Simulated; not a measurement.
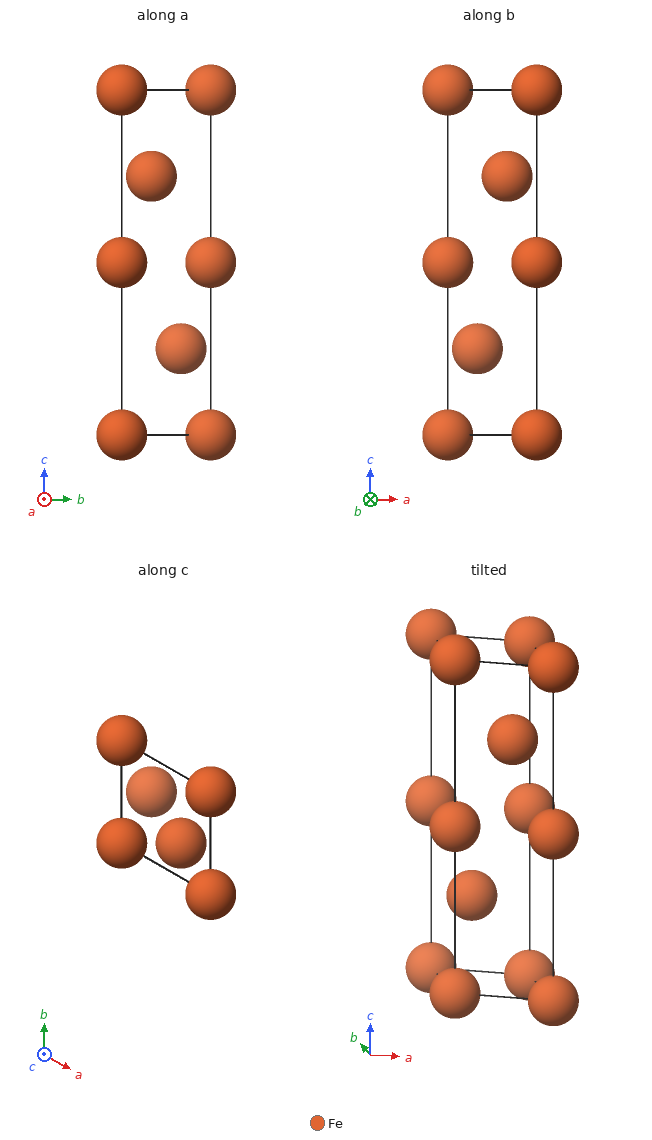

A spheres-only picture of a crystal structure, seen along the a axis, along the b axis, along the c axis and slightly off an axis. The conventional unit cell is drawn as a box.

Lattice parameters: a = 2.5565 Å, b = 2.5565 Å, c = 8.5878 Å, α = 90.000°, β = 90.000°, γ = 120.000°.

**Set out the cell and atoms as a CIF in P1 with every atom of the cell.**

```cif
data_structure
_symmetry_space_group_name_H-M 'P 1'
_symmetry_Int_Tables_number 1
_cell_length_a 2.5565
_cell_length_b 2.5565
_cell_length_c 8.5878
_cell_angle_alpha 90.000
_cell_angle_beta 90.000
_cell_angle_gamma 120.000
_cell_volume 48.61
loop_
_atom_site_label
_atom_site_type_symbol
_atom_site_fract_x
_atom_site_fract_y
_atom_site_fract_z
_atom_site_occupancy
Fe1 Fe 0.0000 0.0000 0.0000 1
Fe2 Fe 0.0000 0.0000 0.5000 1
Fe3 Fe 0.3333 0.6667 0.2500 1
Fe4 Fe 0.6667 0.3333 0.7500 1
```

The cell started as a structure type filled with this element by a generator (whether the element takes this form wasn't checked). Atoms and cell were optimised with the program, DFT, r2SCAN, plane waves (500 eV) with PAW, scalar-relativistic.

Timing: the r2SCAN relaxation behind this (4 atoms in its input) took 7.1 min of wall time on one thread of Intel Xeon Platinum 8259CL (Skylake/Cascade Lake). The command was `dft run input.yaml --threads 1 --pin off --max-ram 3584MiB --backend cpu --events-out ev --progress --plain --runs-dir out`. The host was shared, and the program was a development build.
